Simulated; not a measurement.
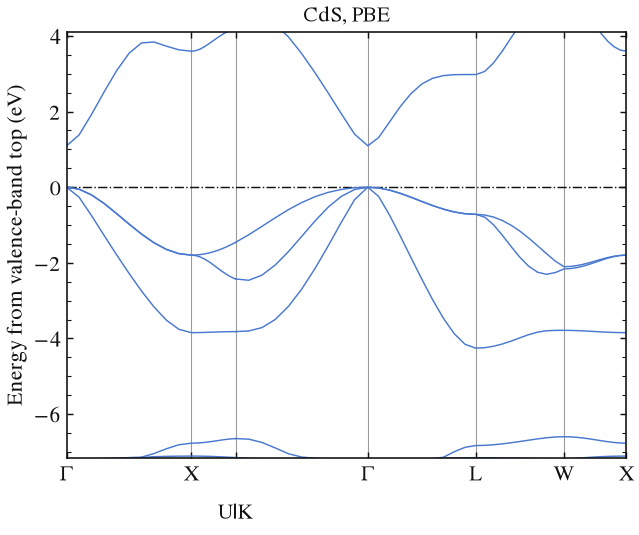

Band structure of zincblende CdS, space group F-43m, 2 atoms in the primitive cell, relaxed with r2SCAN (cubic a = 5.878 Å). PBE, built-in PAW set, no spin polarisation, no spin-orbit coupling, 8×8×8 k mesh, 420 eV cutoff. Energies are counted from the top of the valence band.

A semiconductor. The gap along this path is 1.10 eV and direct: both edges lie at Γ. Three bands meet at the valence-band top at Γ: it is triply degenerate (spin aside). The direct gaps are 3.70 eV at L, 1.10 eV at Γ and 5.39 eV at X.

LDA, GGA and most meta-GGA functionals understate gaps. The usual form of CdS is wurtzite, though both occur.

Time and hardware: the PBE band structure behind this (2 atoms in its input) took 1.7 s on 2 threads of Arm Neoverse V2. The host was shared, so the time is rough. The program was a development build.
